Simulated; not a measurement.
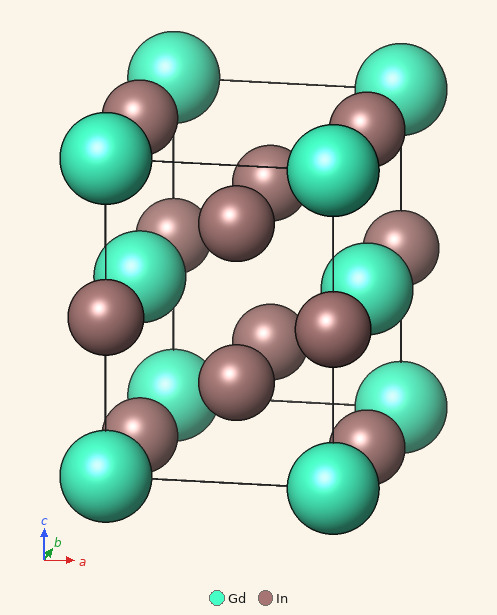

The figure gives a spheres-only picture of the atoms, viewed slightly off an axis. The wireframe shows the cell (the run's own, in a reduced setting).

```
CELL_PARAMETERS angstrom
-4.67213 0.00000 0.00000
0.00000 4.67213 4.67213
0.00000 4.67213 -4.67213
ATOMIC_POSITIONS crystal
Gd 0.00000 0.00000 0.00000
In 0.00000 0.50000 0.00000
In 0.50000 0.25000 0.25000
In 0.50000 0.25000 0.75000
Gd 0.00000 0.50000 0.50000
In 0.00000 0.00000 0.50000
In 0.50000 0.75000 0.75000
In 0.50000 0.75000 0.25000
```

Computational set-up: DFT PBE+U, scalar-relativistic, plane waves, PAW, a basis cut at 420 eV, k-points about 0.32 Å⁻¹ apart, Gaussian smearing of 0.05 eV, U_eff = 6.00 eV on Gd f, collinear spins. The state is antiferromagnetic.

Predict the Bader charges.

Gd +1.19 e; In -0.40 e.

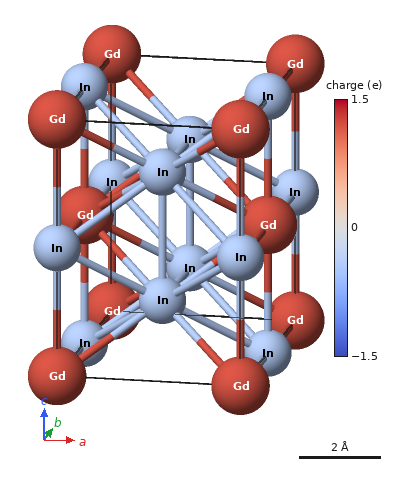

The atoms coloured by those charges.

Origin of the cell: a structure type filled with these elements by a generator (whether the compound takes this form wasn't checked). Earlier steps of the study, as a rule a relaxation of our own, may have changed the cell and positions, so they can lie some per cent off the listed ones. It was the input of a calculation with the program.

The run behind this (8 atoms in its input, 2 SCF iterations) took 4.9 min (wall time) on 2 threads of Arm Neoverse V2, with a peak memory of 2.1 GiB. The command was `dft run input.yaml --threads 2 --pin off --max-ram 2662MiB --backend cpu --events-out ev --progress --plain --runs-dir out`. The host was shared, and the program was a development build.
